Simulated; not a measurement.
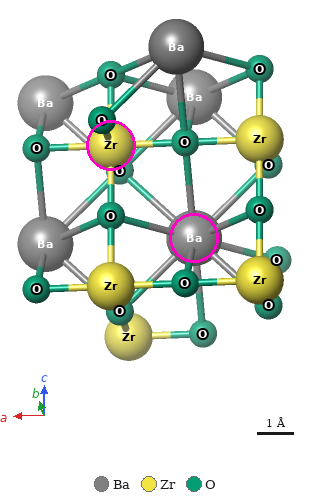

Perfect BaZrO3. A ball-and-stick model of the atoms within 5.4 Å of one point, in a slice 5.0 Å thick across the line of sight, seen from a free direction.

These are results of DFT, PBEsol, PAW, plane waves, not measurements. (plane-wave cutoff 420 eV; k-point mesh 1 × 1 × 1; mesh shifted by (0.25, 0.25, 0.25); collinear spin) Fermi-Dirac smearing of 0.01 eV. The axes drawn are those of the host's conventional cell.

A zirconium atom is replaced by titanium and a barium atom is taken out (a vacancy), the two sites 3.6 Å apart at the ringed places, in charge state 0. The supercell has 40 sites, and the atoms are relaxed at the host's cell.

Q: Predict the relaxed surroundings of the defect.

A: In the host the Zr atom has 6 O at 2.09 Å; the Ti atom ends with 6 O at 1.92 to 2.13 Å. Around the empty Ba site the host had 12 O at 2.96 Å; after relaxation the nearest atoms are 12 O at 3.05 to 3.11 Å, 1 Ti at 3.51 Å, 7 Zr at 3.57 to 3.60 Å. Of the host's atoms, an oxygen atom moves furthest from its site, by 0.17 Å. The Ti atom itself moves 0.13 Å from where it was put. The cell's net moment is 2.00 μB.

The relaxed defect, seen from the same direction:

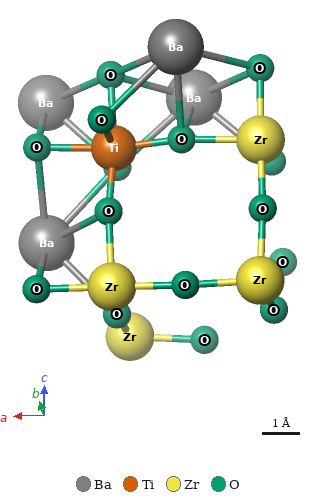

Limits of the set-up: the periodic images lie only 8.4 Å apart, so the values are limited by the cell's size.

Run time: the run behind this (39 atoms in its input, 3 SCF iterations) took 51 s of wall time on 7 threads of Arm Neoverse V2. Launch command: `dft run in.yaml --threads 7 --pin off --max-ram 13300MiB --runs-dir r --events-out ev --progress --plain`. The machine was shared with other jobs. The program was a development build.
